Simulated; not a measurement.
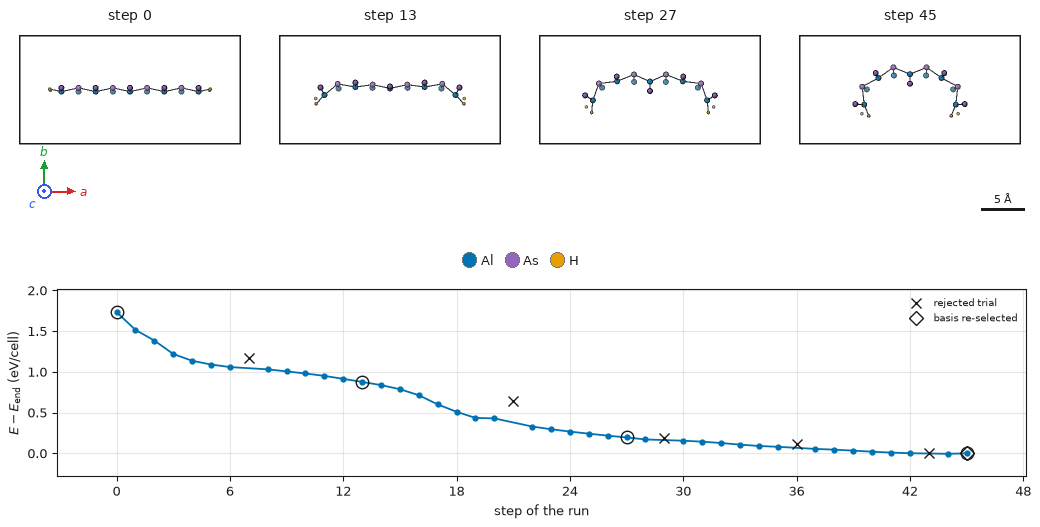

Frames of a relaxation of a wire of composition Al9As9H4, marked on the history of the run. A ball-and-stick model of the cell of the calculation, with the vacuum cut short (origin shifted), seen along the c axis.

Case: armchair ribbon, 9 formula units a period, edges capped with H.

Theory: DFT PBE, scalar-relativistic, plane waves, PAW. (plane-wave cutoff 420 eV; k-point mesh 1 × 1 × 5; occupations gaussian; smearing width 0.05 eV; no spin polarisation; cell relaxed at fixed a, b, alpha, beta, gamma; force threshold 0.02 eV/Å; at most 45 steps)

Q: Describe the path.

A: After 39 accepted moves (45 points after the start) the energy has fallen by 1.735 eV per cell of the calculation. The largest force component goes from 0.34 to 0.016 eV/Å. The line search rejected the trial steps at points 7, 21, 29, 36, 43 of the run, counted from 0. At 1 point the geometry stayed and the basis and grid were re-selected for the new cell (energy shift of 4.7 meV per cell of the calculation at most each time). The largest moves relative to the centre of the atoms, 5.58 Å, are those of H atoms. By element the largest moves are H 5.58 Å, Al 3.11 Å, As 2.52 Å. Along the periodic axis the drawn cell goes c 7.029 → 6.650 Å (−5.4 %). Near-neighbour distances that change, for instance: Al–As 2.384 → 2.439 Å, Al–As 2.384 → 2.417 Å, As–H 1.520 → 1.534 Å, Al–H 1.600 → 1.595 Å. Among the angles between lasting bonds that change: Al–As–H 116.7° → 93.0°, Al–As–Al 116.7° → 95.8°, Al–As–Al 116.7° → 96.8°. Energy changes below include the shifts from bases selected anew. From step 0 to 13: H atoms move most (1.90 Å), energy −0.858 eV per cell of the calculation. From step 13 to 27: H atoms move most (2.11 Å), energy −0.681 eV per cell of the calculation. From step 27 to 45: H atoms move most (2.06 Å), energy −0.196 eV per cell of the calculation.

The PBE cell relaxation behind this (22 atoms in its input) needed 25 min (wall time) on 4 threads of Arm Neoverse V1, with a peak memory of 2.9 GiB. Launch command: `dft run input.yaml --threads 4 --pin off --max-ram 11264MiB --backend cpu --events-out ev --progress --plain --runs-dir out`. The host was shared, so the time is rough. The program was a development build.
